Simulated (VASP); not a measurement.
**FeP: density, localisation and related maps**

```
CELL_PARAMETERS angstrom
-1.31138 -2.27137 0.00000
-3.93412 2.27137 0.00000
0.00000 0.00000 -4.54002
ATOMIC_POSITIONS crystal
Fe 0.99090 0.00000 0.50376
Fe 0.49090 0.50000 0.50376
P 0.51190 0.49980 0.99381
P 0.01190 0.99980 0.99381
```

Space group Cm (the symbol depends on the tolerance); a generated structure, not necessarily the stable one; changed on purpose from its base cell (atoms moved at random by about 0.05 A); not relaxed (largest force 0.4 eV/Å); spin-polarised.

Level of theory: Kohn-Sham DFT of a periodic cell, PBE, VASP PAW PBE potentials, recommended in VASP.

The density is the valence pseudo-density of a PAW calculation; it isn't the true density close to the nuclei.

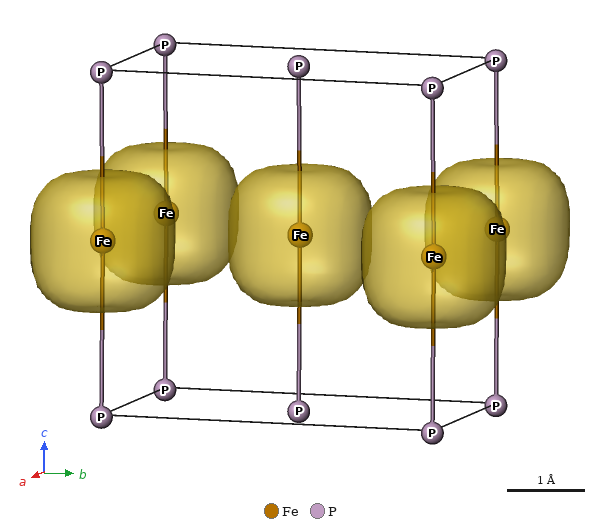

Figure 1. Isosurfaces of the magnetisation density (up minus down) at +0.06 (yellow) and −0.06 e/Å³ (cyan), seen slightly off an axis. Sticks mark near contacts.

> Describe the spin distribution.

The largest spin moments sit on Fe: +2.3 μB (×2) in one cell of 4 atoms: parallel main moments, as the calculation's own cell holds one site of this kind. The cell of the calculation (2 atoms) carries 2.3 μB of net spin moment. Only one sign reaches the isovalue.

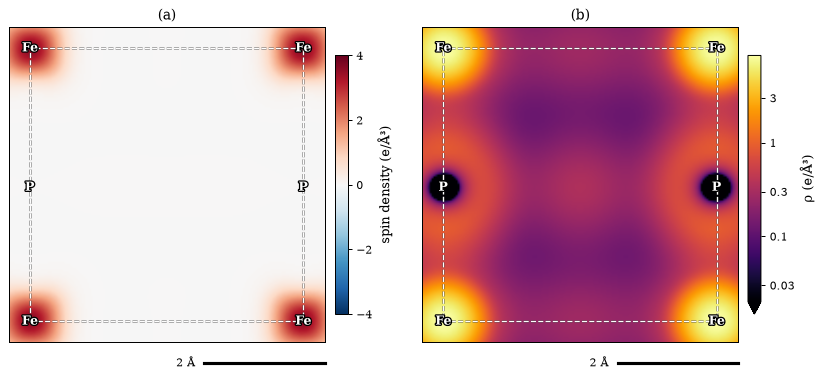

Figure 2. (a) spin density; (b) valence pseudo-density on the (100) plane of the conventional cell.

> Read the bonding off the picture.

The plane passes through Fe and P nuclei.
Fe–P (2.23 Å): the density is about 0.62 e/Å³ at the midpoint.
Fe–P (2.32 Å): ρ at the midpoint is about 0.53 e/Å³.
Between the atoms the lowest density in this plane is 0.12 e/Å³.

The PBE single point behind this (2 atoms in its input) took 4.9 min of wall time on one MPI rank of AMD EPYC 9R45 (Zen 5). Launch command: `mpirun -np 1 vasp_std > vasp.out`. The host was shared with other jobs.
